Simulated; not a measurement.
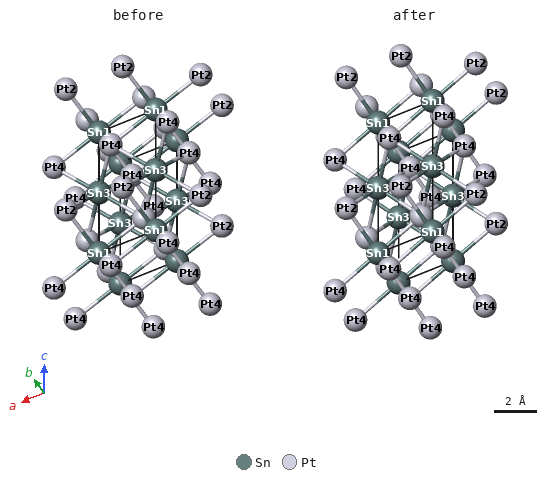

The structure of crystalline SnPt (a generated structure, set up in P6_3/mmc) before (left) and after (right) a relaxation, at one scale.

Style: ball-and-stick. Shown: the cell of the calculation, from a free direction.

Case: stacking AA.

The calculation used an electronic-structure code, DFT PBE, scalar-relativistic, plane waves, PAW. Settings: plane-wave cutoff 420 eV; k-point mesh 12 × 12 × 6; occupations gaussian; smearing width 0.1 eV; no spin polarisation; cell and atoms relaxed; force threshold 0.01 eV/Å; at most 45 steps.

Question: Summarise the run.

Answer: After 5 accepted moves (6 points after the start) the energy has fallen by 26.7 meV per atom. All forces vanish by symmetry, so only the cell relaxes. Pressure: 0.63 GPa at the start and 0.00 GPa at the end. The SCF was repeated once at an unchanged geometry on a basis and grid sized afresh for the cell, which shifted the energy by 0.3 meV per atom at most. The atoms keep their places relative to the cell (all moves are under 0.005 Å). The drawn cell changes as follows: a = b 3.921 → 3.760 Å (−4.1 %), c 6.377 → 6.907 Å (+8.3 %); the volume changes by −0.4 %. Among the contacts that change: Pt2–Sn3 2.769 → 2.774 Å. Among the angles between lasting bonds that change: Sn1–Pt4–Sn3 70.3° → 77.0°, Pt2–Sn1–Pt4 89.9° → 94.7°, Pt2–Sn1–Pt2 90.1° → 85.3°. The space group stays P6_3/mmc (No. 194).

The PBE cell relaxation behind this (4 atoms in its input) took 99 s of wall time on one thread of Arm Neoverse V1, with a peak memory of 0.48 GiB. The command was `dft run input.yaml --threads 1 --pin off --max-ram 2560MiB --backend cpu --events-out ev --progress --plain --runs-dir out`. The host was shared, so the time is rough. The program was a development build.
